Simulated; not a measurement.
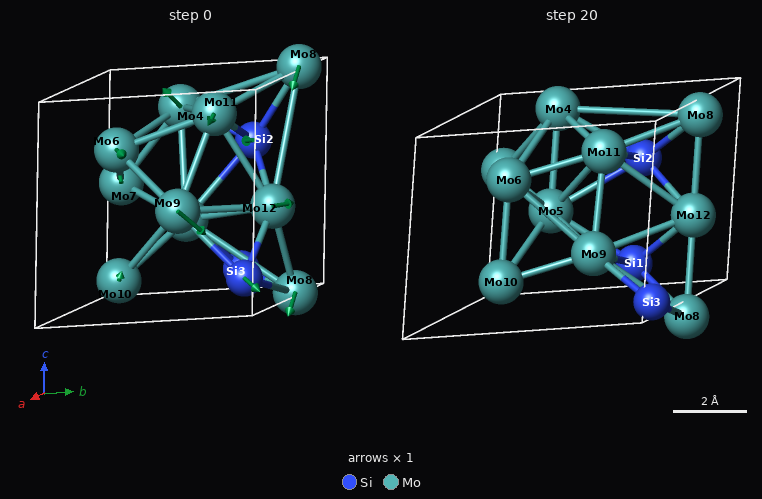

The structure of an amorphous cell of composition SiMo3 (coarse preliminary run) before (left) and after (right) a relaxation, at one scale. The green arrows give the displacements (the part carried along by the change of the cell is left out), at their true length.

Style: ball-and-stick. Shown: the cell of the calculation, slightly off an axis.

Case: atoms packed at random at 1.25 times the crystal's volume.

Computed with DFT PBE, scalar-relativistic, plane waves, PAW.

The input:
```yaml
crystal:
  lattice:
    - [5.663424, -0.113787, -0.141014]
    - [-0.113787, 6.291656, 0.344126]
    - [-0.141014, 0.344126, 6.239564]
  atoms:
    - { symbol: Si, position: [0.0403106223, 0.6333071145, 0.0908810349] }
    - { symbol: Si, position: [0.2427477121, 0.745020581, 0.6827726461] }
    - { symbol: Si, position: [0.8666702366, 0.9175384285, 0.151579355] }
    - { symbol: Mo, position: [0.1472847105, 0.375772245, 0.8379489834] }
    - { symbol: Mo, position: [0.3565351112, 0.4776823329, 0.3639947076] }
    - { symbol: Mo, position: [0.6345685728, 0.243312374, 0.7234005432] }
    - { symbol: Mo, position: [0.0448945272, 0.0752383339, 0.5030793415] }
    - { symbol: Mo, position: [0.2902691373, 0.9654168742, 0.0022354929] }
    - { symbol: Mo, position: [0.8823378079, 0.6104971487, 0.467201404] }
    - { symbol: Mo, position: [0.7554563335, 0.3038848268, 0.1588399434] }
    - { symbol: Mo, position: [0.6576792695, 0.6980791269, 0.8619062322] }
    - { symbol: Mo, position: [0.5288142839, 0.9325238847, 0.4206957387] }
  symmetry: { detect: false }
basis:
  ecutwfc: 420
kpoints:
  mp_grid: { grid: [2, 2, 2], shift: [0.5, 0.5, 0.5] }
hamiltonian:
  xc: pbe
scf:
  occupations: { method: gaussian, width: 0.1 }
  lower_state_search: "off"
output:
  forces: true
  stress: true
  eigenvalues: true
relax:
  adjacent_minimum: "off"
  f_tol: 0.04
  max_steps: 70
  cell: { stress_tol: 0.3 }
```

Launched with:
```bash
dft run input.yaml --threads 2 --pin off --max-ram 5120MiB --backend cpu --events-out ev --progress --plain --runs-dir out
```

Summarise the run.

The largest move relative to the cell is that of Mo9, 1.26 Å roughly along [−2 1 −2]. Largest moves by element: Mo 1.26 Å, Si 0.76 Å. Cell: a 5.666 → 5.138 Å (−9.3 %), b 6.302 → 6.763 Å (+7.3 %), c 6.251 → 5.554 Å (−11.1 %), α 83.7° → 81.8°, β 92.8° → 102.8°, γ 92.3° → 105.3°. Volume −18.4 %. Near-neighbour distances that change, for instance: Mo4–Mo9 5.849 → 3.166 Å, Si1–Mo9 5.216 → 2.742 Å, Mo7–Mo8 5.393 → 3.358 Å, Si2–Mo6 4.581 → 2.553 Å. New near contacts form, among them: Mo4–Mo10 (3.92 → 2.61 Å), Mo5–Mo11 (3.84 → 3.10 Å), Mo6–Mo10 (3.60 → 2.81 Å), Si1–Mo12 (3.92 → 2.64 Å). Near contacts open, among them: Mo4–Mo9 (2.98 → 4.88 Å), Mo5–Mo12 (3.04 → 4.17 Å), Mo5–Mo9 (2.97 → 4.08 Å), Si1–Si3 (2.16 → 2.84 Å). Among the angles between lasting bonds that change: Mo7–Si3–Mo11 168.1° → 122.3°, Mo5–Si1–Mo8 91.5° → 136.0°, Mo9–Si1–Mo11 100.3° → 59.3°. Over 18 accepted moves (20 points after the start) the energy falls by 8.550 eV per cell of the calculation. The largest force component goes from 2.5 to 0.032 eV/Å. Pressure: −19.08 GPa at the start and 0.00 GPa at the end. The line search rejected the trial step at point 13 of the run, counted from 0. At 1 point the geometry stayed and the basis and grid were re-selected for the new cell (energy shift of 0.8 meV per cell of the calculation at most each time).

Limits of the set-up: the periodic images lie only 5.7 Å apart, so the values are limited by the cell's size.

Run time: the PBE cell relaxation behind this (12 atoms in its input) took 3.2 min (wall time) on 2 threads of Intel Xeon at 2.5 GHz (Skylake/Cascade Lake), with a peak memory of 0.54 GiB. The host was shared with other jobs. The program was a development build.
